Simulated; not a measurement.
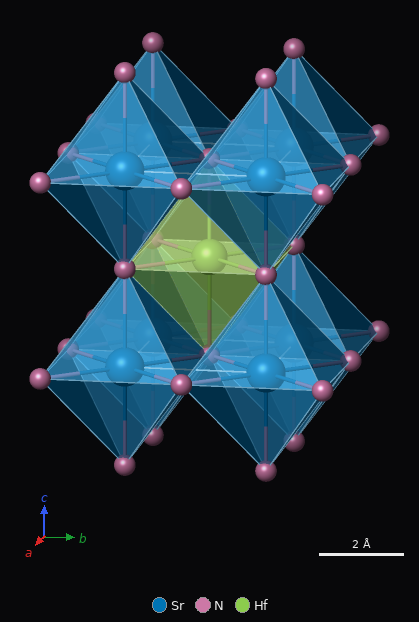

Fig. 1: The input geometry (polyhedral view of the cell of the calculation, seen slightly off an axis; polyhedra are completed across the faces of the cell).

# Run report: SrHfN$_{2}$, geometry relaxation (part 1 of 2)

System: SrHfN$_{2}$ (P4/mmm, 4 atoms in the cell).
Method: DFT, r2SCAN, plane waves, PAW, no spin polarisation.

The structure was built on a prototype by a generator; it need not be a known phase. The geometry comes from this level: PBE.

## The input
```yaml
crystal:
  lattice:
    - [3.4599385629, 0.0, 0.0]
    - [0.0, 3.4599385629, 0.0]
    - [0.0, 0.0, 4.8216526824]
  atoms:
    - { symbol: Sr, position: [0.0, 0.0, 0.0] }
    - { symbol: "N", position: [0.0, 0.0, 0.5] }
    - { symbol: Hf, position: [0.5, 0.5, 0.5] }
    - { symbol: "N", position: [0.5, 0.5, 0.0] }
kpoints:
  mp_grid: { grid: [6, 6, 6] }
hamiltonian:
  xc: r2scan
scf:
  occupations: { method: fermi_dirac, width: 0.02 }
relax:
  f_tol: 0.005
  cell: {}
output:
  write_density: true
  write_potential: true
  elf: true
  volumetric_format: npy
```

Command:
```bash
dft run input.yaml --threads 2 --pin off --max-ram 2211MiB --backend cpu --events-out ev --progress --plain --runs-dir out
```

## The program's output
```
Engine: dft, x86_64-unknown-linux-gnu
Pseudopotentials: kind: paw
Pseudopotential: Sr, paw, valence charge 10, recommended cutoff 500 eV (meta_gga), Sr.paw
Pseudopotential: N, paw, valence charge 5, recommended cutoff 500 eV (meta_gga), N.paw
Pseudopotential: Hf, paw, valence charge 26, recommended cutoff 500 eV (meta_gga), Hf.paw
Functional definition: r2SCAN
  parameter k0 = 0.174
  parameter k1 = 0.065
  parameter a1 = 4.9479
  exchange = r2scan_x(k0 = k0, k1 = k1, a1 = a1)
  correlation = r2scan_c
Crystal: 4 atoms, lattice volume = 57.721 Å³
Basis set: ecut = 500 eV, 1465 PW (Γ), exchange–correlation on 108×108×144 points (64 copies of the dense FFT grid, shifted against one another)
Bands: 28, of which v1, the nominal top of the filled ones, is band 23 counted from 1 (22 counted from 0)
Symmetry: 16 space group operations
Space group: P4/mmm (ITA 123), of the structure as read, at distance tolerance 3.9e-5 Å
k-points: 40 of 216
Non-local potential: Sr, projectors of the file, l = 0: 3, l = 1: 2, l = 2: 2
Non-local potential: N, projectors of the file, l = 0: 2, l = 1: 2, l = 2: 1
Non-local potential: Hf, projectors of the file, l = 0: 3, l = 1: 2, l = 2: 2, l = 3: 3
PAW form: soft (Blöchl's): semilocal exchange-correlation on the pseudo side does not see the compensation charge
PAW frozen core: Sr, regenerated for the run's functional (the file was generated under x = pbe(κ = 0.804, μ = 0.2195149727645171), c = pbe(β = 0.06672455060314922))
PAW frozen core: N, regenerated for the run's functional (the file was generated under x = pbe(κ = 0.804, μ = 0.2195149727645171), c = pbe(β = 0.06672455060314922))
PAW frozen core: Hf, regenerated for the run's functional (the file was generated under x = pbe(κ = 0.804, μ = 0.2195149727645171), c = pbe(β = 0.06672455060314922))
PAW one-centre angular grid: Sr, 302 points (default); XC on 160 Gauss nodes
PAW one-centre angular grid: N, 302 points (default); XC on 160 Gauss nodes
PAW one-centre angular grid: Hf, 974 points (default); XC on 160 Gauss nodes
Initial density: superposition of atomic densities (neutral atoms: chi_scale 0, normalization atom), corrected by the library's trained network
Initial wavefunctions: pseudopotential atomic-orbital guess
Functional: x = r2scan, c = r2scan; τ floored in thin density (d = 2e-4 eV/Å³)
SCF iter   1: F=—  HF=-20061.673472 eV  |F-HF|=—  |Δ(HF+E_count)|=         —  Δρ=9.49e-3  dr2=6.39e-2  dr2_τ=2.15e-1  ethr=1.77e-3  ⟨swp⟩=7.4  Hψ=5445  notcnv=0
preconditioner: auto → Kerker (q_TF=auto, 2.627 Å⁻¹)  [metal: Δε(μ)=0.013 eV  Ē_g=13.834 eV  σ=0.020 eV  W_gap=0.17  n_scr=20 (ndim 8)  ℏωp=29.3 eV  f_vac=0.000  D(μ)=0.98/eV (n_scr^D=2)]
SCF iter   2: F=—  HF=-20061.809821 eV  |F-HF|=—  |Δ(HF+E_count)|=   1.36e-1  Δρ=5.89e-3  dr2=2.42e-2  dr2_τ=1.37e-3  ethr=1.39e-4  ⟨swp⟩=2.0  Hψ=2530  notcnv=0  defer=30
SCF iter   3: F=—  HF=-20061.809858 eV  |F-HF|=—  |Δ(HF+E_count)|=   3.79e-5  Δρ=3.47e-3  dr2=4.71e-3  dr2_τ=7.13e-4  ethr=5.27e-5  ⟨swp⟩=2.6  Hψ=1925  notcnv=0  defer=30
SCF iter   4: F=—  HF=-20061.810103 eV  |F-HF|=—  |Δ(HF+E_count)|=   2.45e-4  Δρ=1.16e-3  dr2=1.32e-3  dr2_τ=1.20e-4  ethr=1.02e-5  ⟨swp⟩=2.0  Hψ=1821  notcnv=0  defer=30
SCF iter   5: F=—  HF=-20061.810074 eV  |F-HF|=—  |Δ(HF+E_count)|=   2.87e-5  Δρ=4.17e-4  dr2=1.71e-4  dr2_τ=5.20e-6  ethr=2.87e-6  ⟨swp⟩=2.1  Hψ=1336  notcnv=0  defer=30
SCF iter   6: F=—  HF=-20061.810080 eV  |F-HF|=—  |Δ(HF+E_count)|=   5.29e-6  Δρ=1.52e-4  dr2=1.34e-5  dr2_τ=1.15e-6  ethr=3.71e-7  ⟨swp⟩=2.1  Hψ=1640  notcnv=0  defer=30
SCF iter   7: F=—  HF=-20061.810086 eV  |F-HF|=—  |Δ(HF+E_count)|=   6.63e-6  Δρ=7.68e-5  dr2=4.68e-6  dr2_τ=6.20e-7  ethr=2.92e-8  ⟨swp⟩=2.0  Hψ=1793  notcnv=0  defer=30
SCF iter   8: F=—  HF=-20061.810086 eV  |F-HF|=—  |Δ(HF+E_count)|=   4.80e-7  Δρ=2.44e-5  dr2=3.64e-7  dr2_τ=2.61e-8  ethr=1.02e-8  ⟨swp⟩=2.0  Hψ=1511  notcnv=0  defer=30
SCF iter   9: F=—  HF=-20061.810086 eV  |F-HF|=—  |Δ(HF+E_count)|=   6.53e-9  Δρ=1.18e-5  dr2=1.18e-7  dr2_τ=6.88e-9  ethr=2.17e-10  ⟨swp⟩=9.7  Hψ=7910  notcnv=0
SCF iter  10: F=-20061.810086 eV  HF=-20061.810086 eV  |F-HF|=4.21e-9  |Δ(HF+E_count)|=  9.64e-10  Δρ=2.10e-6  dr2=2.97e-9  dr2_τ=2.32e-10  ethr=2.17e-10  ⟨swp⟩=8.4  Hψ=6914  notcnv=0
SCF 1 converged in 10 iterations: F = -20061.810086 eV  dr2 = 2.97e-9
  greatest PAW one-centre occupation: 0.999 electrons in one spin orbital (limit 2), on the Hf atom at site 2 (counted from 0), in its partial waves of l = 3
relax step   1: F+E_penalty+E_count = -20061.81008576 eV  Δ(F+E_penalty+E_count) = +0.000e0 eV  max|allowed force component| = 8.396e-29 eV/Å  Δτ_max = 0.0000 Å  P = -1.877 GPa  Ω = 57.721 Å³  (10 SCF iters, dr2 threshold 1.00e-7 eV, accepted)
Crystal: 4 atoms, lattice volume = 56.364 Å³
Initial density: handed on by an earlier stage of this run
Initial wavefunctions: those handed on with the density
iter 1 solved again at ethr=6.74e-6 eV; its pass at ethr=3.10e-3 eV (dr2=3.10e-3 eV) is discarded
SCF iter   1: F=—  HF=-20061.789420 eV  |F-HF|=—  |Δ(HF+E_count)|=         —  Δρ=2.18e-3  dr2=3.24e-3  dr2_τ=1.51e-2  ethr=6.74e-6  ⟨swp⟩=1.4  Hψ=5996  notcnv=0
preconditioner: auto → Kerker (q_TF=auto, 2.637 Å⁻¹)  [metal: Δε(μ)=0.022 eV  Ē_g=13.729 eV  σ=0.020 eV  W_gap=0.26  n_scr=20 (ndim 8)  ℏωp=29.7 eV  f_vac=0.000  D(μ)=0.92/eV (n_scr^D=2)]
SCF iter   2: F=—  HF=-20061.809823 eV  |F-HF|=—  |Δ(HF+E_count)|=   2.04e-2  Δρ=1.17e-3  dr2=1.09e-3  dr2_τ=5.38e-5  ethr=6.74e-6  ⟨swp⟩=2.0  Hψ=2240  notcnv=0
SCF iter   3: F=—  HF=-20061.809812 eV  |F-HF|=—  |Δ(HF+E_count)|=   1.10e-5  Δρ=7.93e-4  dr2=3.85e-4  dr2_τ=6.61e-5  ethr=2.37e-6  ⟨swp⟩=2.0  Hψ=1803  notcnv=0
SCF iter   4: F=—  HF=-20061.809764 eV  |F-HF|=—  |Δ(HF+E_count)|=   4.75e-5  Δρ=2.64e-4  dr2=5.97e-5  dr2_τ=6.30e-6  ethr=8.36e-7  ⟨swp⟩=2.0  Hψ=1529  notcnv=0
SCF iter   5: F=—  HF=-20061.809767 eV  |F-HF|=—  |Δ(HF+E_count)|=   2.26e-6  Δρ=1.25e-4  dr2=1.65e-5  dr2_τ=2.94e-7  ethr=1.30e-7  ⟨swp⟩=2.3  Hψ=1675  notcnv=0
SCF iter   6: F=—  HF=-20061.809762 eV  |F-HF|=—  |Δ(HF+E_count)|=   4.88e-6  Δρ=5.76e-5  dr2=4.19e-6  dr2_τ=1.97e-7  ethr=3.59e-8  ⟨swp⟩=2.0  Hψ=1756  notcnv=0
SCF iter   7: F=—  HF=-20061.809762 eV  |F-HF|=—  |Δ(HF+E_count)|=   2.43e-7  Δρ=3.25e-5  dr2=7.35e-7  dr2_τ=6.37e-8  ethr=9.12e-9  ⟨swp⟩=2.9  Hψ=2021  notcnv=0
SCF iter   8: F=-20061.809762 eV  HF=-20061.809762 eV  |F-HF|=1.05e-7  |Δ(HF+E_count)|=   6.51e-8  Δρ=9.23e-6  dr2=1.21e-7  dr2_τ=1.06e-8  ethr=8.70e-10  ⟨swp⟩=9.7  Hψ=7976  notcnv=0
SCF 2 converged in 8 iterations: F = -20061.809762 eV  dr2 = 1.21e-7
  greatest PAW one-centre occupation: 0.998 electrons in one spin orbital (limit 2), on the Hf atom at site 2 (counted from 0), in its partial waves of l = 3
relax step   2: F+E_penalty+E_count = -20061.80976175 eV  Δ(F+E_penalty+E_count) = +3.240e-4 eV  max|allowed force component| = 1.825e-29 eV/Å  Δτ_max = 0.0000 Å  P = +2.127 GPa  Ω = 56.364 Å³  energy of the carried Pulay correction = +3.692e-4 eV  (8 SCF iters, dr2 threshold 4.00e-7 eV, rejected (line search))
Crystal: 4 atoms, lattice volume = 57.077 Å³
iter 1 solved again at ethr=2.57e-6 eV; its pass at ethr=3.10e-3 eV (dr2=1.18e-3 eV) is discarded
SCF iter   1: F=—  HF=-20061.808748 eV  |F-HF|=—  |Δ(HF+E_count)|=         —  Δρ=1.18e-3  dr2=9.76e-4  dr2_τ=4.30e-3  ethr=2.57e-6  ⟨swp⟩=2.0  Hψ=5960  notcnv=0
preconditioner: auto → Resta (q_TF=auto, 2.632 Å⁻¹)  ε∞=5.6  [insulator: Δε(μ)=0.151 eV  Ē_g=13.690 eV  σ=0.020 eV  W_gap=0.51  n_scr=20 (ndim 8)  ℏωp=29.5 eV  f_vac=0.000  D(μ)=1.00/eV (n_scr^D=2)  ε∞_Penn≈5.6]
SCF iter   2: F=—  HF=-20061.814192 eV  |F-HF|=—  |Δ(HF+E_count)|=   5.44e-3  Δρ=5.17e-4  dr2=1.66e-4  dr2_τ=2.71e-5  ethr=2.12e-6  ⟨swp⟩=2.0  Hψ=2240  notcnv=0
SCF iter   3: F=—  HF=-20061.814191 eV  |F-HF|=—  |Δ(HF+E_count)|=   7.76e-7  Δρ=2.64e-4  dr2=4.00e-5  dr2_τ=7.49e-6  ethr=3.60e-7  ⟨swp⟩=2.0  Hψ=1597  notcnv=0
SCF iter   4: F=—  HF=-20061.814191 eV  |F-HF|=—  |Δ(HF+E_count)|=   2.82e-7  Δρ=1.35e-4  dr2=1.22e-5  dr2_τ=1.52e-6  ethr=8.69e-8  ⟨swp⟩=2.0  Hψ=1508  notcnv=0
SCF iter   5: F=—  HF=-20061.814188 eV  |F-HF|=—  |Δ(HF+E_count)|=   2.30e-6  Δρ=2.50e-5  dr2=2.42e-7  dr2_τ=2.65e-8  ethr=2.66e-8  ⟨swp⟩=2.0  Hψ=1756  notcnv=0
SCF iter   6: F=—  HF=-20061.814192 eV  |F-HF|=—  |Δ(HF+E_count)|=   3.70e-6  Δρ=1.86e-5  dr2=1.80e-7  dr2_τ=3.30e-8  ethr=5.26e-10  ⟨swp⟩=2.0  Hψ=2025  notcnv=0
SCF iter   7: F=—  HF=-20061.814192 eV  |F-HF|=—  |Δ(HF+E_count)|=   2.42e-8  Δρ=7.37e-6  dr2=2.24e-8  dr2_τ=2.35e-9  ethr=3.92e-10  ⟨swp⟩=2.0  Hψ=1619  notcnv=0
SCF iter   8: F=—  HF=-20061.814192 eV  |F-HF|=—  |Δ(HF+E_count)|=   1.76e-8  Δρ=2.40e-6  dr2=2.25e-9  dr2_τ=1.98e-10  ethr=4.87e-11  ⟨swp⟩=2.2  Hψ=1587  notcnv=0
SCF iter   9: F=—  HF=-20061.814192 eV  |F-HF|=—  |Δ(HF+E_count)|=   1.73e-9  Δρ=5.57e-7  dr2=1.52e-10  dr2_τ=1.11e-11  ethr=4.88e-12  ⟨swp⟩=2.1  Hψ=1877  notcnv=0
SCF iter  10: F=-20061.814192 eV  HF=-20061.814192 eV  |F-HF|=1.82e-11  |Δ(HF+E_count)|=  7.64e-11  Δρ=1.79e-7  dr2=1.97e-11  dr2_τ=3.10e-12  ethr=1.00e-12  ⟨swp⟩=6.8  Hψ=5771  notcnv=0
SCF 3 converged in 10 iterations: F = -20061.814192 eV  dr2 = 1.97e-11
relax step   3: F+E_penalty+E_count = -20061.81419223 eV  Δ(F+E_penalty+E_count) = -4.106e-3 eV  max|allowed force component| = 8.431e-30 eV/Å  Δτ_max = 0.0000 Å  P = -0.037 GPa  Ω = 57.077 Å³  energy of the carried Pulay correction = +1.740e-4 eV  (10 SCF iters, accepted)
Crystal: 4 atoms, lattice volume = 57.064 Å³
iter 1 solved again at ethr=8.28e-10 eV; its pass at ethr=3.10e-3 eV (dr2=3.81e-7 eV) is discarded
SCF iter   1: F=—  HF=-20061.814196 eV  |F-HF|=—  |Δ(HF+E_count)|=         —  Δρ=2.36e-5  dr2=3.24e-7  dr2_τ=1.51e-6  ethr=8.28e-10  ⟨swp⟩=2.8  Hψ=5960  notcnv=0
preconditioner: auto → Resta (q_TF=auto, 2.632 Å⁻¹)  ε∞=5.6  [insulator: Δε(μ)=0.151 eV  Ē_g=13.691 eV  σ=0.020 eV  W_gap=0.50  n_scr=20 (ndim 8)  ℏωp=29.5 eV  f_vac=0.000  D(μ)=1.00/eV (n_scr^D=2)  ε∞_Penn≈5.6]
SCF iter   2: F=—  HF=-20061.814198 eV  |F-HF|=—  |Δ(HF+E_count)|=   1.89e-6  Δρ=1.19e-5  dr2=7.96e-8  dr2_τ=5.36e-9  ethr=7.05e-10  ⟨swp⟩=2.0  Hψ=2042  notcnv=0
SCF iter   3: F=—  HF=-20061.814198 eV  |F-HF|=—  |Δ(HF+E_count)|=   5.78e-9  Δρ=4.88e-6  dr2=1.39e-8  dr2_τ=1.07e-9  ethr=1.73e-10  ⟨swp⟩=2.0  Hψ=1525  notcnv=0
SCF iter   4: F=—  HF=-20061.814198 eV  |F-HF|=—  |Δ(HF+E_count)|=   1.82e-9  Δρ=4.38e-6  dr2=1.60e-8  dr2_τ=1.59e-9  ethr=2.60e-11  ⟨swp⟩=8.4  Hψ=6886  notcnv=0
SCF iter   5: F=-20061.814198 eV  HF=-20061.814198 eV  |F-HF|=2.98e-9  |Δ(HF+E_count)|=   2.38e-9  Δρ=2.18e-6  dr2=4.08e-9  dr2_τ=4.08e-11  ethr=2.60e-11  ⟨swp⟩=6.5  Hψ=6573  notcnv=0
SCF 4 converged in 5 iterations: F = -20061.814198 eV  dr2 = 4.08e-9
relax step   4: F+E_penalty+E_count = -20061.81419776 eV  Δ(F+E_penalty+E_count) = -5.530e-6 eV  max|allowed force component| = 2.233e-29 eV/Å  Δτ_max = 0.0000 Å  P = +0.001 GPa  Ω = 57.064 Å³  energy of the carried Pulay correction = +1.775e-4 eV  (5 SCF iters, dr2 threshold 1.20e-8 eV, accepted)
Initial wavefunctions: pseudopotential atomic-orbital guess (no wavefunctions were taken with the density)
iter 1 solved again at ethr=4.31e-7 eV; its pass at ethr=3.10e-3 eV (dr2=1.98e-4 eV) is discarded
SCF iter   1: F=—  HF=-20061.814028 eV  |F-HF|=—  |Δ(HF+E_count)|=         —  Δρ=2.08e-5  dr2=2.76e-8  dr2_τ=1.47e-7  ethr=4.31e-7  ⟨swp⟩=3.7  Hψ=8551  notcnv=0
eigensolver tolerance schedule: the retry pair's looser diagonalisation over-reported the residual by 7189.60 of it (diagonalisation noise at 1238.65 of the residual, at the tolerance the schedule requests for it); recorded, not acted on — ethr = c·dr2/N_el stays at c = 1.0e-1
SCF iter   2: F=—  HF=-20061.814027 eV  |F-HF|=—  |Δ(HF+E_count)|=   1.10e-6  Δρ=1.14e-5  dr2=8.97e-9  dr2_τ=1.19e-8  ethr=5.99e-11  ⟨swp⟩=3.8  Hψ=3002  notcnv=0
SCF iter   3: F=—  HF=-20061.814027 eV  |F-HF|=—  |Δ(HF+E_count)|=   1.98e-8  Δρ=3.82e-6  dr2=3.42e-9  dr2_τ=1.73e-9  ethr=1.95e-11  ⟨swp⟩=2.0  Hψ=1996  notcnv=0
SCF iter   4: F=—  HF=-20061.814027 eV  |F-HF|=—  |Δ(HF+E_count)|=  6.18e-10  Δρ=8.50e-7  dr2=1.01e-10  dr2_τ=1.05e-10  ethr=7.44e-12  ⟨swp⟩=2.0  Hψ=1696  notcnv=0
SCF iter   5: F=-20061.814027 eV  HF=-20061.814027 eV  |F-HF|=0.00e0  |Δ(HF+E_count)|=  1.38e-10  Δρ=2.02e-7  dr2=1.19e-11  dr2_τ=2.04e-12  ethr=1.00e-12  ⟨swp⟩=7.0  Hψ=5830  notcnv=0
SCF 5 converged in 5 iterations: F = -20061.814027 eV  dr2 = 1.19e-11
relax step   5: F+E_penalty+E_count = -20061.81402690 eV  Δ(F+E_penalty+E_count) = +1.709e-4 eV  max|allowed force component| = 1.755e-29 eV/Å  Δτ_max = 0.0000 Å  P = +0.001 GPa  Ω = 57.064 Å³  stress off target by 9.20e-3 GPa  SCF on the basis re-selected at this cell (its energy is not comparable with the rows above)  (5 SCF iters)
```

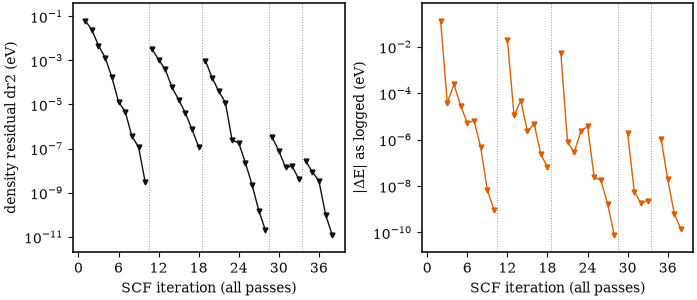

Fig. 2: Convergence of the self-consistent field: density residual dr2 and size of the energy change against the SCF iteration. The dotted lines part the SCF passes of the relaxation: geometry steps, rejected trials and re-solves on a re-selected basis. The 5 passes take 5 to 10 iterations each, 38 in all.

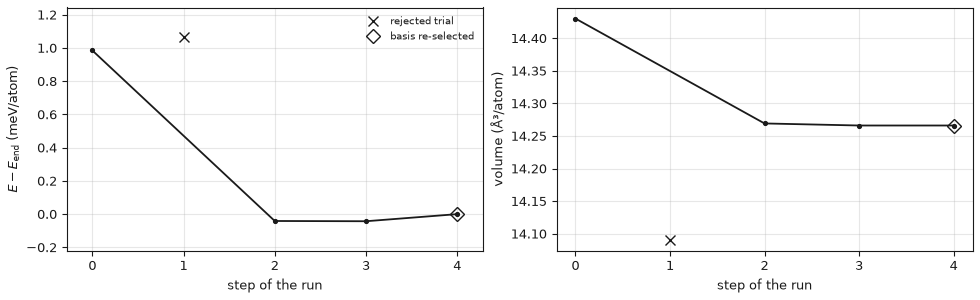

Fig. 3: Progress of the relaxation, step by step (the first geometry is step 0 here and step 1 in the log). After 3 geometry steps the energy has fallen by 1.0 meV per atom. All forces vanish by symmetry, so only the cell relaxes. The pressure goes from −1.88 to 0.00 GPa. The line search rejected the trial step at point 1 (counted from 0) and went back. No atom moves by more than 0.005 Å relative to the cell. Cell: a = b 3.460 → 3.448 Å (−0.4 %), c 4.822 → 4.801 Å (−0.4 %). Volume −1.1 %. Among the contacts that change: Sr1–N2 2.411 → 2.400 Å, Hf3–N4 2.411 → 2.400 Å, Sr1–N4 2.447 → 2.438 Å, N2–Hf3 2.447 → 2.438 Å. The space group stays P4/mmm (No. 123). A last SCF at the same geometry on a re-selected plane-wave basis shifts the energy by +0.0 meV per atom. (Atoms are counted from 1 in the order of the input.)

The r2SCAN relaxation behind this (4 atoms in its input) took 34 s of wall time on 2 threads of Intel Xeon Platinum 8259CL (Skylake/Cascade Lake). The host was shared, so the time is rough. The program was a development build.
